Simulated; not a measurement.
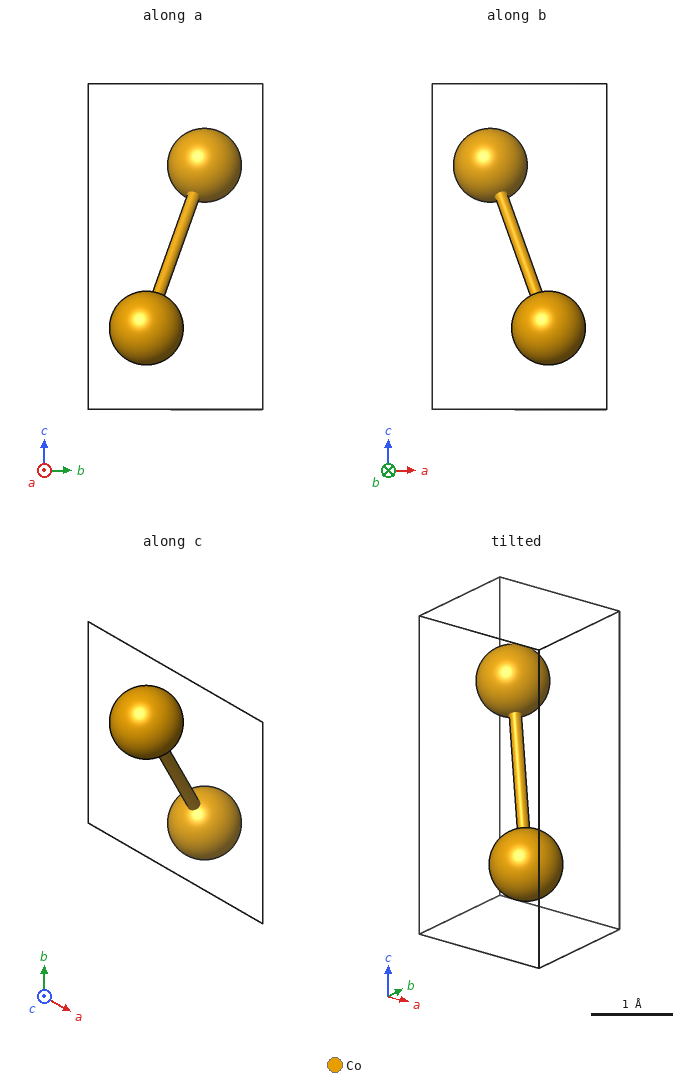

The figure gives a ball-and-stick picture of the atoms, viewed along the a axis, along the b axis, along the c axis and slightly off an axis. The wireframe shows the conventional unit cell.

Lattice parameters: a = 2.4924 Å, b = 2.4924 Å, c = 4.0297 Å, α = 90.000°, β = 90.000°, γ = 120.000°.

**Convert the drawing into a CIF with its space group and independent sites.**

```cif
data_structure
_symmetry_space_group_name_H-M 'P 63/m m c'
_symmetry_Int_Tables_number 194
_cell_length_a 2.4924
_cell_length_b 2.4924
_cell_length_c 4.0297
_cell_angle_alpha 90.000
_cell_angle_beta 90.000
_cell_angle_gamma 120.000
_cell_volume 21.68
loop_
_atom_site_label
_atom_site_type_symbol
_atom_site_symmetry_multiplicity
_atom_site_Wyckoff_symbol
_atom_site_fract_x
_atom_site_fract_y
_atom_site_fract_z
_atom_site_occupancy
Co1 Co 2 d 0.3333 0.6667 0.7500 1
```

The structure comes from the standard structure of this element. The cell was then set to another volume. It was relaxed at fixed volume with DFT PBE, spin-orbit coupling, plane waves, PAW.

Timing: a run of the PBE fixed-volume relaxation with spin-orbit coupling behind this (2 atoms in its input) took 47 s of wall time on 4 threads (processor not recorded). The program was a development build.
